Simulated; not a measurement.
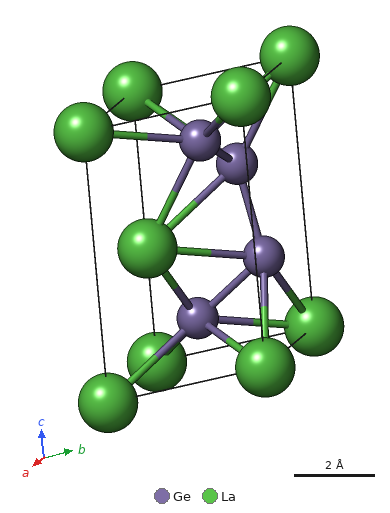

Drawn in the ball-and-stick manner and seen slightly off an axis. Lines trace the edges of the simulation cell.

```
CELL_PARAMETERS angstrom
0.00000 4.30055 0.00000
4.30055 0.00000 0.00000
2.15028 2.15028 -7.24352
ATOMIC_POSITIONS crystal
Ge 0.41500 0.41500 0.17000
Ge 0.16500 0.66500 0.67000
Ge 0.33500 0.83500 0.33000
Ge 0.58500 0.58500 0.83000
La 0.00000 0.00000 0.00000
La 0.75000 0.25000 0.50000
```

The numbers come from DFT, PAW plane waves, PBE, using 420 eV cutoff, 6×6×6 k-mesh, Methfessel-Paxton smearing of 0.048 eV, no spin polarisation.

> What net charge does each kind of atom have (Bader)?

La +1.31 e; Ge -0.65 e.

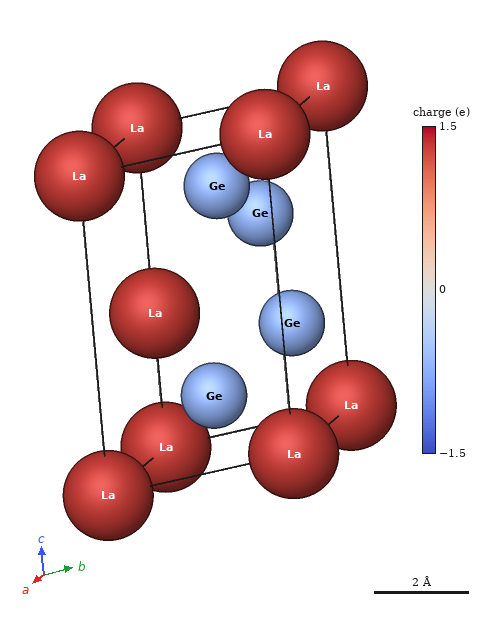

The atoms coloured by those charges.

The picture shows a generated cell, made by putting these elements into a known structure type (the compound may or may not exist in this form); the geometry isn't optimised. It went into a calculation with the program.

At this level of theory the cell isn't at rest (compressed, at 7 GPa), so its distances can differ from those at equilibrium, the more so the softer the solid.

Run time: the run behind this (6 atoms in its input) took 99 s (wall time) on one thread (processor not recorded). The program was a development build.
